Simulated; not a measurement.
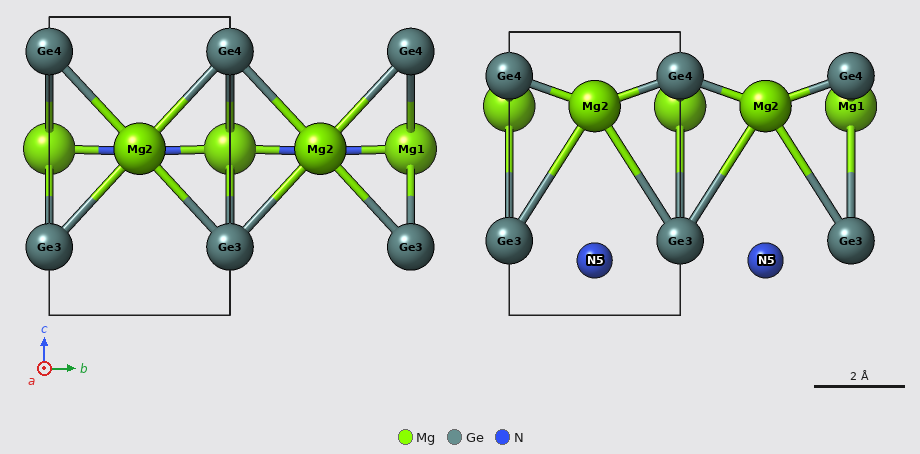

Two geometries of a crystal of Mg₂Ge₂N (a generated structure, set up in P4mm) (coarse preliminary run), drawn at one scale. One is the start of a relaxation, the other its converged end. Style: ball-and-stick. Shown: the cell of the calculation, repeated 1 × 2 × 1 with one cell outlined, along the a axis.

These are results of an electronic-structure code, DFT PBE, scalar-relativistic, plane waves, PAW, not measurements. (plane-wave cutoff 420 eV; k-point mesh 4 × 4 × 4; occupations gaussian; smearing width 0.1 eV; no spin polarisation; cell and atoms relaxed; force threshold 0.04 eV/Å; at most 70 steps)

Which of the two is the end point?

Answer. The left one is the relaxed one. The largest move relative to the cell is that of N5, 2.37 Å along +c. By element the largest moves are N 2.37 Å, Mg 1.20 Å, Ge 0.26 Å. Cell: a = b 3.823 → 4.044 Å (+5.8 %), c 6.337 → 6.674 Å (+5.3 %). Volume +17.9 %. Among the contacts that change: Mg1–N5 3.946 → 2.023 Å, Mg1–Ge4 2.027 → 2.970 Å, Mg1–Ge3 3.566 → 2.986 Å, Ge3–Ge4 2.651 → 2.302 Å. New near contacts form: Mg1–N5 (3.95 → 2.02 Å), Mg2–N5 (3.95 → 2.02 Å). Among the angles between lasting bonds that change: Ge4–Mg1–Ge4 141.1° → 85.8°, Mg1–Ge4–Mg1 141.1° → 85.8°, Mg1–Ge4–Ge3 109.5° → 137.1°. The space group stays P4mm (No. 99). After 13 accepted moves (15 points after the start) the energy has fallen by 10.372 eV per cell of the calculation. The largest force component goes from 8.2 to 0.038 eV/Å. Pressure: 30.46 GPa at the start and 0.33 GPa at the end. The line search rejected the trial step at point 13 of the run, counted from 0. The SCF was repeated once at an unchanged geometry on a basis and grid sized afresh for the cell, which shifted the energy by 22.8 meV per cell of the calculation at most.

Limits of the set-up: the k-point mesh may be coarse for a cell with partly filled bands.

The PBE cell relaxation behind this (5 atoms in its input) took 1.8 min of wall time on one thread of Intel Xeon at 2.7 GHz, with a peak memory of 0.4 GiB. Command: `dft run input.yaml --threads 1 --pin off --max-ram 2560MiB --backend cpu --events-out ev --progress --plain --runs-dir out`. The host was shared, and the program was a development build.
